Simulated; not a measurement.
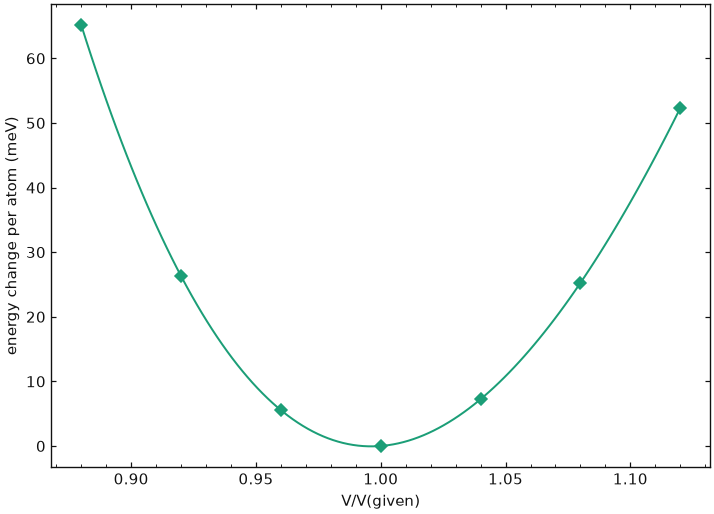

Plotted: energy change per atom against V/V(given).

Method: plane-wave DFT, scalar-relativistic PAW made under PBE with cores redone for the functional, no dispersion; the given relaxed cell is scaled uniformly, energy at zero smearing counts from the unscaled cell, pressure at the given Fermi-Dirac smearing is positive in compression. Level: RPBE, no spin polarisation.

Question: For which of these solids was it computed?
A. Ba, Fd-3m (No. 227), 141.8 Å³/atom
B. Yb, P6_3/mmc (No. 194), 38.8 Å³/atom
C. Sc, Im-3m (No. 229), 25.9 Å³/atom

Answer: C, Sc: energy change per atom from 0.00 meV to 65.14 meV, V0 25.83 Å³/atom, B0 49.9 GPa. The others give: Yb, energy change per atom from 0.00 meV to 31.05 meV, V0 38.7 Å³/atom, B0 15.6 GPa; Ba, energy change per atom from −1.13 meV to 8.29 meV, V0 150.3 Å³/atom, B0 0.903 GPa.

Timing: 21 timed runs behind this (RPBE equation of state) needed 0.79 to 15 s of wall time each (median 3.2 s), on 2 threads of Arm Neoverse V1 (where recorded). Some hosts were shared, so the times are rough. The program was a development build.
